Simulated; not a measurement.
## B$_{9}$SeN$_{9}$: geometry relaxation (part 3 of 3)

B$_{9}$SeN$_{9}$ (slab, 19 atoms in the cell); DFT LDA, scalar-relativistic, plane waves, PAW, no spin polarisation; cutoff 420 eV, 2×2×1 k-mesh, Fermi–Dirac smearing of 0.02 eV. It belongs to a series of runs on one base structure; here: end point A relaxed.

Geometry of the input (Å; fractional positions):
```
7.5300  0.0000  0.0000
-3.7650  6.5212  0.0000
0.0000  0.0000  12.0000
B  0.0000  0.0000  0.0833
N  0.2222  0.1111  0.0833
B  0.0000  0.3333  0.0833
N  0.2222  0.4444  0.0833
B  0.0000  0.6667  0.0833
N  0.2222  0.7778  0.0833
B  0.3333  0.0000  0.0833
N  0.5556  0.1111  0.0833
B  0.3333  0.3333  0.0833
N  0.5556  0.4444  0.0833
B  0.3333  0.6667  0.0833
N  0.5556  0.7778  0.0833
B  0.6667  0.0000  0.0833
N  0.8889  0.1111  0.0833
B  0.6667  0.3333  0.0833
N  0.8889  0.4444  0.0833
B  0.6667  0.6667  0.0833
N  0.8889  0.7778  0.0833
Se 0.1246  0.2282  0.2150
```

### Trajectory as extended XYZ, continued
```
19
Lattice="7.5300 0.0000 0.0000 -3.7650 6.5212 0.0000 0.0000 0.0000 12.0000" Properties=species:S:1:pos:R:3:forces:R:3 step=7 energy=-10116.49895
B    -0.0542   -0.0001    0.9664   -0.4493  -0.3030   0.2110
N     1.2133    0.7340    1.0560   -0.1281   0.2658   1.2694
B    -1.2875    2.1760    0.8958    0.1574   0.2362  -0.0174
N    -0.0361    2.9096    0.8841   -0.1140   0.2238  -0.3315
B    -2.5400    4.3530    0.9777   -0.0341  -0.0775  -0.0391
N    -1.2851    5.0800    0.9757   -0.1187   0.2708  -0.0342
B     2.4902    0.0001    1.0195    0.4892  -0.3095   0.1828
N     3.7326    0.7297    0.9630   -0.1856  -0.0233  -0.0403
B     1.2252    2.2042    1.0131   -0.2332   0.6318   0.2964
N     2.4851    2.9093    0.9649    0.1011  -0.0771  -0.0863
B    -0.0295    4.3552    0.9338    0.0466  -0.2735  -0.0394
N     1.2257    5.0762    0.9446   -0.0345   0.1470  -0.0366
B     4.9897    0.0036    0.9097    0.0456  -0.0844   0.0194
N     6.2392    0.7280    0.8366   -0.1509  -0.0364   0.0722
B     3.7366    2.1810    0.9688   -0.0253   0.1733  -0.0453
N     4.9932    2.9043    0.9504   -0.1646   0.0069  -0.0338
B     2.4809    4.3544    0.9572   -0.0496  -0.0397  -0.0304
N     3.7349    5.0789    0.9672    0.0318   0.0726  -0.0730
Se    0.6499    1.3592    3.3954    0.8166  -0.8040  -1.2441
19
Lattice="7.5300 0.0000 0.0000 -3.7650 6.5212 0.0000 0.0000 0.0000 12.0000" Properties=species:S:1:pos:R:3:forces:R:3 step=8 energy=-10116.89110
B    -0.0652    0.0036    0.9950   -0.4702  -0.2650   0.1771
N     1.2005    0.7434    1.1182    0.0796   0.1446   1.2671
B    -1.2928    2.1863    0.8915    0.0097   0.0639  -0.0770
N    -0.0450    2.9155    0.8685   -0.1000   0.2275  -0.1296
B    -2.5486    4.3583    0.9690   -0.0377  -0.0467  -0.0483
N    -1.2933    5.0863    0.9736   -0.1261   0.1968  -0.0247
B     2.4843    0.0041    1.0437    0.4768  -0.2464   0.1574
N     3.7247    0.7339    0.9606   -0.1893   0.0371  -0.0112
B     1.2109    2.2173    1.0359   -0.0836   0.5132   0.3101
N     2.4752    2.9150    0.9582    0.1186  -0.0716  -0.0682
B    -0.0379    4.3575    0.9198    0.0513  -0.0344  -0.0037
N     1.2178    5.0821    0.9341   -0.0708   0.0729  -0.0426
B     4.9820    0.0081    0.9063    0.0803  -0.0014   0.0394
N     6.2354    0.7359    0.8480   -0.2775  -0.0363   0.1210
B     3.7274    2.1870    0.9609   -0.0463   0.1164  -0.0456
N     4.9839    2.9103    0.9328   -0.1180   0.0211   0.0121
B     2.4725    4.3591    0.9446   -0.0620  -0.0296  -0.0186
N     3.7257    5.0839    0.9594    0.0872   0.0772  -0.0048
Se    0.8068    1.2490    3.3599    0.6782  -0.7394  -1.6096
19
Lattice="7.5300 0.0000 0.0000 -3.7650 6.5212 0.0000 0.0000 0.0000 12.0000" Properties=species:S:1:pos:R:3:forces:R:3 step=9 energy=-10117.28816
B    -0.0758    0.0045    1.0320   -0.4356  -0.1134   0.0212
N     1.1945    0.7512    1.1885    0.1687  -0.1197   0.4092
B    -1.2991    2.1951    0.8933   -0.0221  -0.0792  -0.2067
N    -0.0510    2.9235    0.8561   -0.1488   0.0837   0.0941
B    -2.5551    4.3633    0.9649   -0.0222  -0.0086  -0.0464
N    -1.2989    5.0928    0.9745   -0.1688   0.0946  -0.0016
B     2.4835    0.0070    1.0702    0.3849  -0.1734   0.0908
N     3.7186    0.7380    0.9619   -0.1563   0.1154   0.0057
B     1.2026    2.2316    1.0693   -0.0512   0.3537   0.2143
N     2.4696    2.9207    0.9559    0.1221  -0.0533  -0.0323
B    -0.0440    4.3617    0.9108    0.0458   0.1199   0.0128
N     1.2113    5.0877    0.9280   -0.0487   0.0002  -0.0444
B     4.9751    0.0122    0.9039    0.0689   0.0363   0.0665
N     6.2280    0.7403    0.8554   -0.1602   0.0677   0.2251
B     3.7201    2.1928    0.9565   -0.0527   0.0396  -0.0389
N     4.9753    2.9157    0.9220   -0.0250   0.0465   0.0462
B     2.4666    4.3629    0.9368   -0.1052   0.0098   0.0054
N     3.7188    5.0875    0.9586    0.1468   0.0980   0.0736
Se    0.9242    1.1481    3.2413    0.4600  -0.5180  -0.8922
19
Lattice="7.5300 0.0000 0.0000 -3.7650 6.5212 0.0000 0.0000 0.0000 12.0000" Properties=species:S:1:pos:R:3:forces:R:3 step=10 energy=-10117.40954
B    -0.0887    0.0058    1.0443   -0.1701   0.0730   0.0250
N     1.1960    0.7503    1.2030    0.0830  -0.1623  -1.0268
B    -1.3076    2.2019    0.8844   -0.0155  -0.0435   0.0497
N    -0.0597    2.9323    0.8688   -0.0547  -0.0672   0.1579
B    -2.5611    4.3706    0.9604   -0.0165   0.0103  -0.0117
N    -1.3042    5.1002    0.9720   -0.1540  -0.1262  -0.0276
B     2.4880    0.0078    1.0733    0.1310  -0.0062   0.0290
N     3.7131    0.7454    0.9628    0.0149   0.1683  -0.0164
B     1.1969    2.2450    1.0964   -0.0549   0.0358   0.0228
N     2.4652    2.9279    0.9579    0.0310   0.0093   0.0345
B    -0.0507    4.3704    0.9156    0.0220   0.1057   0.0185
N     1.2041    5.0952    0.9322   -0.0033  -0.0108   0.0209
B     4.9688    0.0204    0.9177   -0.0480  -0.0057   0.0175
N     6.2171    0.7476    0.8787    0.0339   0.1160   0.1097
B     3.7125    2.2006    0.9525   -0.0027  -0.0238  -0.0072
N     4.9675    2.9230    0.9187    0.0056   0.0645  -0.0625
B     2.4591    4.3691    0.9423   -0.0591   0.0324  -0.0128
N     3.7120    5.0939    0.9641    0.0937  -0.0320   0.0322
Se    1.0359    1.0291    3.1349    0.1643  -0.1385   0.6509
19
Lattice="7.5300 0.0000 0.0000 -3.7650 6.5212 0.0000 0.0000 0.0000 12.0000" Properties=species:S:1:pos:R:3:forces:R:3 step=11 energy=-10117.49298
B    -0.1015    0.0125    1.0375    0.2026   0.0642   0.1255
N     1.1943    0.7521    1.1484    0.0244   0.0776  -0.3561
B    -1.3144    2.2116    0.9207   -0.1390   0.0113  -0.0173
N    -0.0668    2.9380    0.9204    0.1129  -0.0302   0.1516
B    -2.5707    4.3800    0.9436    0.0352   0.0572  -0.0152
N    -1.3122    5.1024    0.9482    0.0288  -0.1123  -0.0076
B     2.4924    0.0107    1.0484   -0.2390   0.1173   0.0866
N     3.7103    0.7602    0.9455    0.1106   0.0536  -0.0207
B     1.1928    2.2515    1.0913    0.0327  -0.1942  -0.0758
N     2.4568    2.9382    0.9547   -0.1124  -0.0070   0.0548
B    -0.0563    4.3784    0.9321   -0.1119   0.1329   0.0132
N     1.1949    5.1070    0.9460    0.0338  -0.0571  -0.0036
B     4.9621    0.0323    0.9312   -0.0867   0.0699   0.0090
N     6.2098    0.7618    0.9198   -0.0491  -0.0138   0.0232
B     3.7049    2.2128    0.9423    0.0725  -0.0830  -0.0056
N     4.9594    2.9352    0.9153    0.0401  -0.0671   0.0009
B     2.4474    4.3794    0.9439    0.0728   0.0720   0.0003
N     3.7028    5.1014    0.9491   -0.0564  -0.0416  -0.0145
Se    1.1584    0.8711    3.1416    0.0279  -0.0501   0.0570
19
Lattice="7.5300 0.0000 0.0000 -3.7650 6.5212 0.0000 0.0000 0.0000 12.0000" Properties=species:S:1:pos:R:3:forces:R:3 step=12 energy=-10117.51059
B    -0.0945    0.0211    1.0552   -0.1863  -0.0540   0.0002
N     1.1930    0.7662    1.1155   -0.0139  -0.0043  -0.0687
B    -1.3191    2.2178    0.9355    0.0125  -0.1128   0.0427
N    -0.0659    2.9443    0.9456    0.0058  -0.0558  -0.0210
B    -2.5718    4.3859    0.9335    0.0065   0.0342  -0.0058
N    -1.3144    5.1070    0.9412   -0.0984   0.0235   0.0252
B     2.4799    0.0217    1.0586    0.2224  -0.0760  -0.0096
N     3.7097    0.7672    0.9494   -0.1007   0.0596   0.0151
B     1.1929    2.2529    1.0501    0.0137   0.2016   0.0322
N     2.4524    2.9446    0.9445   -0.0378  -0.0928  -0.0049
B    -0.0616    4.3894    0.9420    0.0636   0.0194   0.0126
N     1.1935    5.1130    0.9543   -0.0189  -0.0127   0.0083
B     4.9574    0.0401    0.9486    0.0450  -0.0046  -0.0327
N     6.2072    0.7670    0.9480    0.0335   0.0691   0.0021
B     3.7046    2.2173    0.9375    0.0366  -0.0812   0.0126
N     4.9583    2.9397    0.9147   -0.0232   0.0121  -0.0088
B     2.4478    4.3888    0.9404   -0.0425   0.0543   0.0180
N     3.7009    5.1070    0.9392    0.0798   0.0014   0.0242
Se    1.1942    0.7456    3.1260    0.0022   0.0189  -0.0373
19
Lattice="7.5300 0.0000 0.0000 -3.7650 6.5212 0.0000 0.0000 0.0000 12.0000" Properties=species:S:1:pos:R:3:forces:R:3 step=13 energy=-10117.51130
B    -0.0992    0.0184    1.0525    0.0127   0.0277  -0.0539
N     1.1929    0.7651    1.0792   -0.0023   0.0000   0.0384
B    -1.3190    2.2158    0.9410   -0.0129  -0.0177  -0.0024
N    -0.0674    2.9443    0.9501    0.0090  -0.0122  -0.0001
B    -2.5718    4.3854    0.9395    0.0008  -0.0100  -0.0110
N    -1.3148    5.1048    0.9478   -0.0176   0.0132   0.0133
B     2.4850    0.0187    1.0548   -0.0033   0.0201  -0.0598
N     3.7107    0.7672    0.9507   -0.0273   0.0027   0.0052
B     1.1930    2.2574    1.0532    0.0040  -0.0243  -0.0497
N     2.4537    2.9444    0.9498   -0.0180  -0.0225   0.0033
B    -0.0611    4.3886    0.9517   -0.0037  -0.0085  -0.0093
N     1.1931    5.1123    0.9648   -0.0047   0.0031   0.0061
B     4.9578    0.0392    0.9526    0.0114   0.0212  -0.0123
N     6.2056    0.7670    0.9496    0.0122   0.0073   0.0037
B     3.7051    2.2157    0.9414    0.0218  -0.0103  -0.0072
N     4.9582    2.9388    0.9207   -0.0051   0.0000   0.0004
B     2.4471    4.3884    0.9512    0.0088  -0.0016  -0.0104
N     3.7010    5.1048    0.9466    0.0146   0.0078   0.0137
Se    1.1944    0.7602    3.0829   -0.0003   0.0038   0.1353
19
Lattice="7.5300 0.0000 0.0000 -3.7650 6.5212 0.0000 0.0000 0.0000 12.0000" Properties=species:S:1:pos:R:3:forces:R:3 step=14 energy=-10117.51366
B    -0.0982    0.0193    1.0524   -0.0029  -0.0047  -0.0005
N     1.1930    0.7649    1.0978    0.0004  -0.0036   0.0047
B    -1.3191    2.2151    0.9389    0.0040   0.0062  -0.0029
N    -0.0668    2.9432    0.9469   -0.0052   0.0046  -0.0001
B    -2.5718    4.3851    0.9384   -0.0009   0.0020  -0.0001
N    -1.3153    5.1056    0.9467    0.0010  -0.0033   0.0004
B     2.4843    0.0194    1.0531    0.0046  -0.0061  -0.0041
N     3.7097    0.7669    0.9470    0.0034  -0.0021   0.0000
B     1.1931    2.2558    1.0526   -0.0009   0.0089  -0.0025
N     2.4531    2.9431    0.9466    0.0051   0.0044   0.0005
B    -0.0612    4.3881    0.9473    0.0034   0.0005   0.0028
N     1.1931    5.1123    0.9601    0.0004   0.0018  -0.0075
B     4.9581    0.0397    0.9473    0.0002  -0.0111   0.0046
N     6.2065    0.7669    0.9469   -0.0043  -0.0025  -0.0012
B     3.7053    2.2151    0.9387   -0.0043   0.0057  -0.0019
N     4.9581    2.9384    0.9181    0.0000   0.0018   0.0033
B     2.4474    4.3881    0.9471   -0.0030   0.0012   0.0024
N     3.7016    5.1056    0.9464   -0.0013  -0.0041  -0.0002
Se    1.1933    0.7640    3.1077    0.0004   0.0004   0.0036
19
Lattice="7.5300 0.0000 0.0000 -3.7650 6.5212 0.0000 0.0000 0.0000 12.0000" Properties=species:S:1:pos:R:3:forces:R:3 step=15 energy=-10117.51366
B    -0.0982    0.0193    1.0524   -0.0026  -0.0044  -0.0005
N     1.1930    0.7649    1.0978    0.0004  -0.0035   0.0060
B    -1.3191    2.2151    0.9389    0.0040   0.0061  -0.0028
N    -0.0668    2.9432    0.9469   -0.0053   0.0043   0.0000
B    -2.5718    4.3851    0.9384   -0.0009   0.0020  -0.0001
N    -1.3153    5.1056    0.9467    0.0007  -0.0033   0.0005
B     2.4843    0.0194    1.0531    0.0042  -0.0059  -0.0041
N     3.7097    0.7669    0.9470    0.0032  -0.0019   0.0000
B     1.1931    2.2558    1.0526   -0.0009   0.0084  -0.0024
N     2.4531    2.9431    0.9466    0.0052   0.0041   0.0006
B    -0.0612    4.3881    0.9473    0.0035   0.0006   0.0029
N     1.1931    5.1123    0.9601    0.0004   0.0018  -0.0077
B     4.9581    0.0397    0.9473    0.0002  -0.0112   0.0046
N     6.2065    0.7669    0.9469   -0.0041  -0.0023  -0.0012
B     3.7053    2.2151    0.9387   -0.0043   0.0057  -0.0019
N     4.9581    2.9384    0.9181    0.0000   0.0018   0.0033
B     2.4474    4.3881    0.9471   -0.0032   0.0012   0.0025
N     3.7016    5.1056    0.9464   -0.0011  -0.0041  -0.0001
Se    1.1933    0.7640    3.1077    0.0004   0.0004   0.0038
```

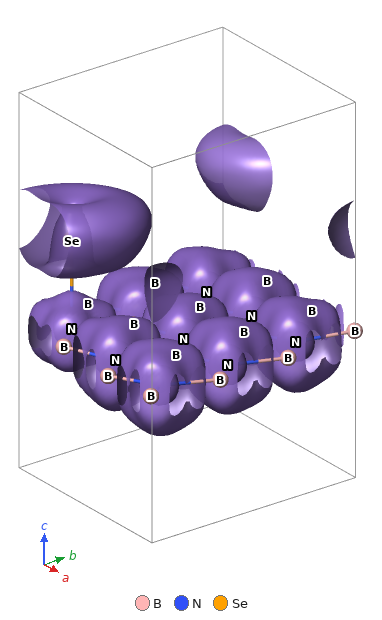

*Isosurface of the ELF at 0.65 (purple), seen slightly off an axis. Core shells and regions of very low density are left out. Sticks mark near contacts.*

Counts are for one cell; the picture repeats the cell along the surface.  Values along some short contacts: Se–N (2.01 Å): the ELF peaks at about 0.75 between the atoms. In a PAW calculation such maps are meaningful between the atoms, not at the nuclei.

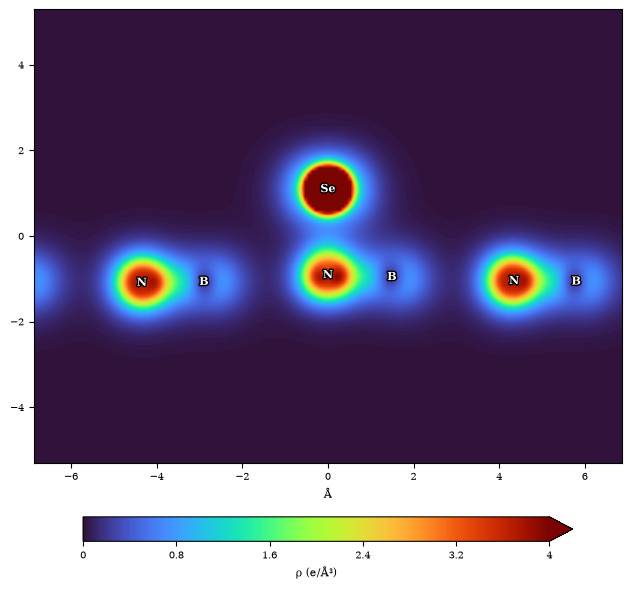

*Valence pseudo-density on the (110) plane of the calculation cell, a cut from vacuum to vacuum.*

The plane passes through N, B and Se nuclei. B–N (1.45 Å): the density is about 1.8 e/Å³ at the midpoint. Se–N (2.01 Å): the density is about 0.73 e/Å³ at the midpoint. B–N (1.49 Å): ρ is about 1.6 e/Å³ halfway. The density dies away to nearly zero in the vacuum.

Cost: the LDA relaxation behind this (19 atoms in its input) took 2.2 min on one thread of Arm Neoverse V1, with a peak memory of 0.66 GiB. Launch command: `dft run input.yaml --threads 1 --pin off --max-ram 3072MiB --backend cpu --events-out ev --progress --plain --runs-dir out`. The host was shared, so the time is rough. The program was a development build.
